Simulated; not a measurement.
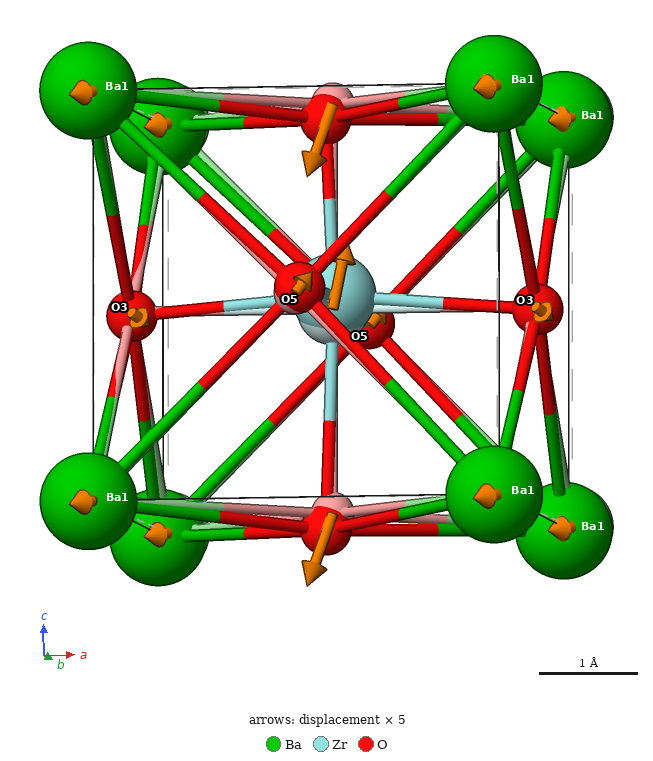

A crystal of BaZrO3 (built on the perovskite type), drawn pale, and a changed version of it, drawn solid. The orange arrows show how the atoms are displaced (without the part that the change of the cell carries along), magnified 5 times. Besides, the cell is strained by +1.4 % along [3 −2 2], +0.3 % roughly along [2 0 −3], −1.9 % along [1 2 1] (volume −0.2 %). A ball-and-stick model of the cell of the calculation, seen from a free direction.

These are results of DFT PBE, scalar-relativistic, plane waves, PAW, not measurements. Settings: plane-wave cutoff 420 eV; k-point mesh 8 × 8 × 8; occupations gaussian; smearing width 0.05 eV; no spin polarisation.

### How are the atoms displaced, and what does the calculation give?

Atoms are displaced by up to 0.16 Å (root mean square over those that move 0.11 Å) relative to the cell: Ba 0.07 Å roughly along [−2 −3 −1], Zr 0.15 Å roughly along [1 1 3]. No relaxation follows. Among the bonded contacts that change: O–Zr 2.114 → 1.822 to 2.421 Å, Ba–O 2.990 → 2.889 to 3.100 Å. The space group (tolerance 0.01 Å) goes from Pm-3m (No. 221) to P1 (No. 1). Energy change: +101 meV per atom. The pressure goes from −0.1 to 6.4 GPa. The principal stresses (compression positive) are 14.6 GPa roughly along c, 5.2 GPa roughly along [1 3 0], −0.4 GPa along [3 −1 0]. The largest force is 4.1 eV/Å, on an O atom. The forces mostly point back along the displacements (cosine −0.89). The gap on the k-mesh goes from 3.18 to 3.20 eV.

Of two timed runs behind this (PBE single point; inputs of 5 atoms), the shorter took 1.1 s of wall time and the longer 11 s, on 4 threads of Arm Neoverse V2. Launch command: `dft run input.yaml --threads 4 --pin off --max-ram 7168MiB --backend cpu --events-out ev --progress --plain --runs-dir out`. The hosts were shared with other jobs. The program was a development build.
